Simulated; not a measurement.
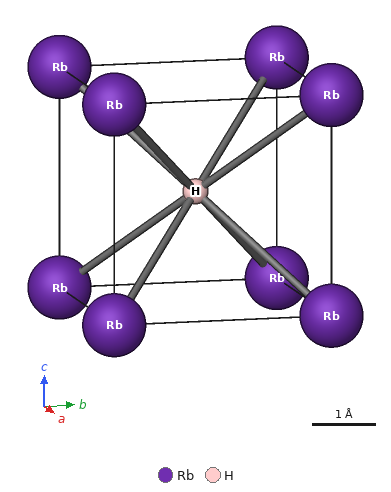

The structure as given in the input (ball-and-stick view of the cell of the calculation, seen slightly off an axis). An atom can appear more than once, as a periodic image.

# RbH: single-point calculation

The run: single-point calculation of RbH (2 atoms in the cell). Method and program: DFT, PBEsol, plane waves, PAW.

The structure was built on a prototype by a generator. The geometry comes from this level: r2SCAN.

## The input
```yaml
crystal:
  lattice:
    - [3.568415643, 0.0, 0.0]
    - [0.0, 3.568415643, 0.0]
    - [0.0, 0.0, 3.568415643]
  atoms:
    - { symbol: Rb, position: [0.0, 0.0, 0.0] }
    - { symbol: H, position: [0.5, 0.5, 0.5] }
kpoints:
  mp_grid: { grid: [4, 4, 4] }
hamiltonian:
  xc: pbesol
scf:
  occupations: { method: fixed }
output:
  optics:
    e_range: [12, 0]
    de: 0.2
    sigma: 0.05
    scissors: 0.3
    scheme: gaussian
    bands: auto
```

Run as:
```bash
dft run input.yaml --threads 4 --pin off --max-ram 3686MiB --backend cpu --events-out ev --progress --plain --runs-dir out
```

## Output
```
Error: invalid value for `output.optics.e_range`: [12, 0] eV must be finite with min < max
```

## Outcome

| quantity | value |
| --- | --- |
| outcome | refused by the program |
| space group (tolerance 0.01 Å) | Pm-3m (221) |
| hardware | 4 threads of Arm Neoverse V2, 24 GiB of memory available, shared host |

## What went wrong

Some settings of this run were drawn to be unusual or wrong. The program refused the input: “invalid value for `output.optics.e_range`: [12, 0] eV must be finite with min < max”

Cost: the run behind this (2 atoms in its input) lasted 0.09 s of wall time on 4 threads of Arm Neoverse V2. The machine was shared, and the program was a development build.
